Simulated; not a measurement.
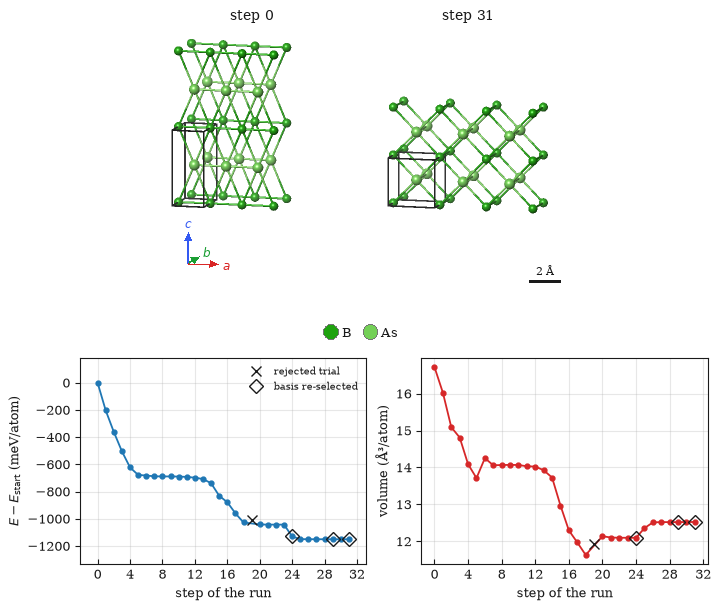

First and last geometry of a relaxation of a crystal of BAs (a generated structure, set up in Pmmm), with the history of the run. The picture is a ball-and-stick view of the cell of the calculation, repeated 3 × 2 × 2 with one cell outlined, seen slightly off an axis.

The run lets cell and atoms move.

Computed with Kohn-Sham DFT of a periodic cell, PBE with D3(BJ), built-in PAW.

Input file:
```yaml
crystal:
  lattice:
    - [2.12754933, 0.0, 0.0]
    - [0.0, 3.17406294, 0.0]
    - [0.0, 0.0, 4.95098018]
  atoms:
    - { symbol: B, position: [0.0, 0.5, 0.0] }
    - { symbol: As, position: [0.5, 0.5, 0.5] }
hamiltonian:
  xc: pbe
  pseudopotentials: { kind: paw }
  dispersion: d3bj
kpoints:
  mp_grid: { grid: [12, 8, 6] }
scf:
  occupations: { method: fermi_dirac, width: 0.05 }
output:
  forces: true
  stress: true
  eigenvalues: true
  write_density: true
  write_potential: true
  elf: true
  volumetric_format: npy
relax:
  f_tol: 0.01
  max_steps: 40
  cell: { stress_tol: 0.05 }
```

Run as
```bash
dft run input.yaml --threads 2 --pin off --max-ram 5632MiB --backend cpu --events-out ev --progress --plain --runs-dir out
```

**Read the history and describe the run.**

It converged. After 27 accepted moves (31 points after the start) the energy has fallen by 1150 meV per atom. All forces vanish by symmetry, so only the cell relaxes. Pressure: 3.66 GPa at the start and 0.00 GPa at the end. The line search rejected the trial step at point 19 of the run, counted from 0. At 3 points the geometry stayed and the basis and grid were re-selected for the new cell (energy shift of 86.9 meV per atom at most each time). No atom moves by more than 0.005 Å relative to the cell. The drawn cell changes as follows: a 2.128 → 3.118 Å (+46.6 %), b 3.174 → 2.566 Å (−19.2 %), c 4.951 → 3.131 Å (−36.8 %); the volume changes by −25.1 %. Some distances before and after: As–As 4.951 → 3.131 Å, B–B 2.128 → 3.118 Å, As–As 2.128 → 3.118 Å, As–As 3.174 → 2.566 Å. The space group stays Pmmm (No. 47). Cost: 55 s on 2 threads of Arm Neoverse V2, on a shared host, peak memory 0.36 GiB.
